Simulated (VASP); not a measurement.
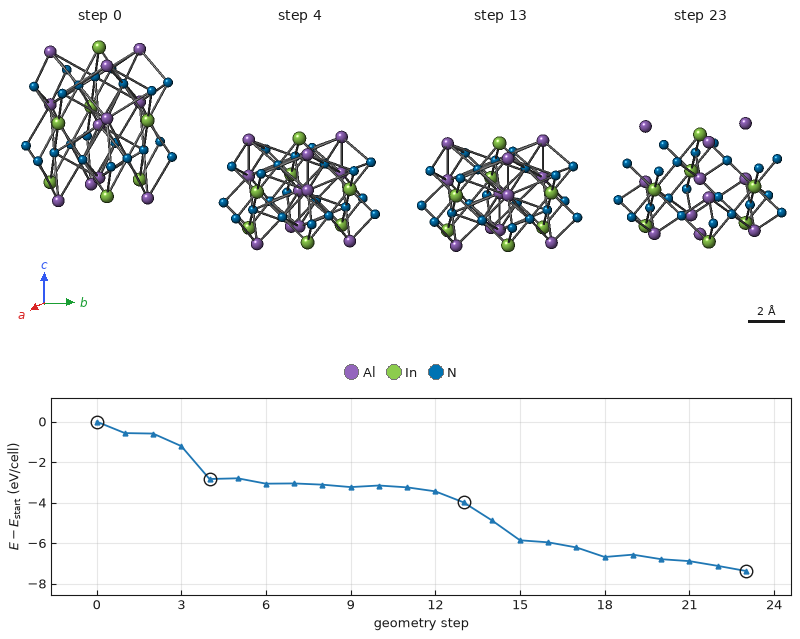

Frames of a relaxation of crystalline Al$_{2}$InN$_{3}$ (a generated structure, set up in R-3m), marked on the history of the run. Style: ball-and-stick. Shown: the atoms within 5.0 Å of the atom that moves most (axes of the conventional cell (3 times the calculation's cell)), slightly off an axis. Lengths and directions refer to the drawn axes.

The run lets cell and atoms move.

The calculation used Kohn-Sham DFT of a periodic cell, PBE, VASP PAW PBE potentials, recommended in VASP 6.6.1.

Input file:
```
ALGO = Fast
EDIFF = 1E-4
EDIFFG = -0.08
ENCUT = 520
GGA = PE
IBRION = 2
ISIF = 3
ISMEAR = 0
LASPH = True
LCHARG = False
LREAL = False
LWAVE = False
NELM = 60
NSW = 24
PREC = Normal
SIGMA = 0.15
```

Command:
```bash
cat potpaw_PBE.64/Al/POTCAR potpaw_PBE.64/In_d/POTCAR potpaw_PBE.64/N/POTCAR > POTCAR
mpirun -np 1 vasp_std > vasp.out
```

What happens along the run?

Answer. The relaxation stopped without meeting its thresholds, so the last structure isn't shown to be converged. After 23 geometry steps the energy has fallen by 7.371 eV per cell of the calculation. The largest force component goes from 0.016 to 0.39 eV/Å. Pressure: −9.50 GPa at the start and 6.88 GPa at the end. The largest moves relative to the cell, 0.54 Å, are those of Al atoms. N and In stay in place. Cell: a = b 5.055 → 5.658 Å (+11.9 %), c 11.877 → 8.202 Å (−30.9 %). Volume −13.5 %. Some distances before and after: Al–In 4.436 → 2.520 Å, Al–N 2.857 → 2.000 Å, In–N 2.459 → 2.130 Å, Al–N 2.941 → 3.241 Å. Among the angles between lasting bonds that change: N–In–N 61.8° → 83.2°, N–In–N 118.2° → 96.8°. The space group stays R-3m (No. 166). The volume changes by over a tenth within one run on a fixed set of plane waves, so the end point should be relaxed again from the new cell. It ran on 1 thread of Intel(R) Xeon(R) Platinum 8259CL CPU @ 2.50GHz (Skylake/Cascade Lake), with other jobs on the host. From step 0 to 4: volume −27.4 %, energy −2.832 eV per cell of the calculation. From step 4 to 13: Al atoms move most (0.05 Å), volume +3.0 %, energy −1.153 eV per cell of the calculation. From step 13 to 23: Al atoms move most (0.48 Å), volume +15.7 %, energy −3.386 eV per cell of the calculation.

| step | E − E(0), meV/atom | largest force component, eV/Å | pressure, GPa | volume, Å³/atom |
| --- | --- | --- | --- | --- |
| 0 | 0.00 | 0.0164 | -9.50 | 14.605 |
| 1 | -94.21 | 0.0922 | 2.82 | 12.840 |
| 2 | -98.15 | 0.1330 | 3.24 | 12.623 |
| 3 | -201.33 | 1.0723 | 7.51 | 12.200 |
| 4 | -472.07 | 8.6789 | 38.53 | 10.603 |
| 5 | -466.32 | 4.1870 | 19.28 | 11.329 |
| 6 | -510.40 | 6.6264 | 28.94 | 10.907 |
| 7 | -508.46 | 6.9900 | 30.38 | 10.851 |
| 8 | -518.59 | 7.2296 | 31.17 | 10.834 |
| 9 | -538.55 | 7.9570 | 33.76 | 10.778 |
| 10 | -525.58 | 9.4945 | 39.84 | 10.644 |
| 11 | -540.73 | 8.6599 | 36.25 | 10.720 |
| 12 | -573.59 | 8.3615 | 35.18 | 10.771 |
| 13 | -664.28 | 7.5314 | 31.56 | 10.923 |
| 14 | -811.88 | 6.0493 | 25.29 | 11.224 |
| 15 | -976.28 | 3.3240 | 15.81 | 11.815 |
| 16 | -993.12 | 1.9291 | 13.36 | 12.096 |
| 17 | -1035.30 | 1.9373 | 10.21 | 12.236 |
| 18 | -1113.82 | 2.0412 | 3.14 | 12.645 |
| 19 | -1094.52 | 2.3218 | -7.71 | 13.425 |
| 20 | -1131.91 | 2.1443 | -2.08 | 12.975 |
| 21 | -1147.79 | 1.9474 | -1.56 | 12.941 |
| 22 | -1186.65 | 1.4259 | 0.37 | 12.839 |
| 23 | -1228.58 | 0.3925 | 6.88 | 12.635 |

Run time: the PBE cell relaxation behind this (6 atoms in its input) lasted 4 min of wall time on one MPI rank of Intel Xeon Platinum 8259CL (Skylake/Cascade Lake). The machine was shared with other jobs.
